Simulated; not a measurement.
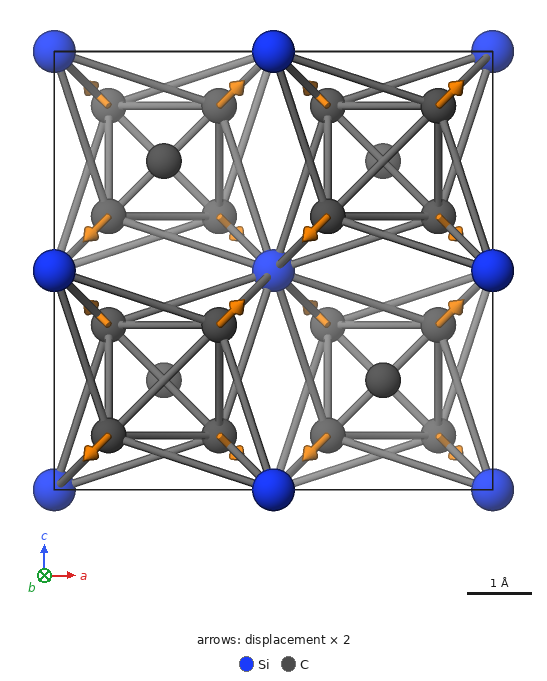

A relaxation of crystalline SiC$_{5}$ (a generated structure, set up in F-43m) (coarse preliminary run). The starting structure is drawn; orange arrows show the displacements (the part carried along by the change of the cell is left out), magnified 2 times.

Style: ball-and-stick. Shown: the conventional cell (4 times the calculation's cell), along the b axis. Lengths and directions refer to the drawn axes.

Level of theory: DFT PBE, scalar-relativistic, plane waves, PAW. Set-up: plane-wave cutoff 420 eV; k-point mesh 4 × 4 × 4; occupations gaussian; smearing width 0.1 eV; collinear spin; cell and atoms relaxed; force threshold 0.04 eV/Å; at most 70 steps.

Q: Which element moves most?

A: Carbon: up to 0.35 Å, against 0.00 Å for silicon.

Q: What happened in the run?

A: The energy falls by 7.204 eV per cell of the calculation in 8 accepted moves (10 points after the start). Largest force component: 0.14 eV/Å at the start, 0.0035 eV/Å at the end. Pressure: −25.37 GPa at the start and −0.37 GPa at the end. The line search rejected the trial step at point 4 of the run, counted from 0. The SCF was repeated once at an unchanged geometry on a basis and grid sized afresh for the cell, which shifted the energy by 14.7 meV per cell of the calculation at most. The largest moves relative to the cell, 0.35 Å, are those of C atoms. Si stays in place. The volume changes by −29.5 %, with a = b = c 6.879 → 6.124 Å (−11.0 %). Near-neighbour distances that change, for instance: C–C 2.412 → 1.568 Å, C–Si 2.979 → 2.652 Å, C–C 2.452 → 2.762 Å, C–Si 2.854 → 2.627 Å. The space group stays F-43m (No. 216). The program noted that the starting moments weren't kept.

Time and hardware: the PBE cell relaxation behind this (6 atoms in its input) needed 63 s of wall time on one thread of Intel Xeon at 2.7 GHz, with a peak memory of 0.38 GiB. Command: `dft run input.yaml --threads 1 --pin off --max-ram 2560MiB --backend cpu --events-out ev --progress --plain --runs-dir out`. The host was shared, and the program was a development build.
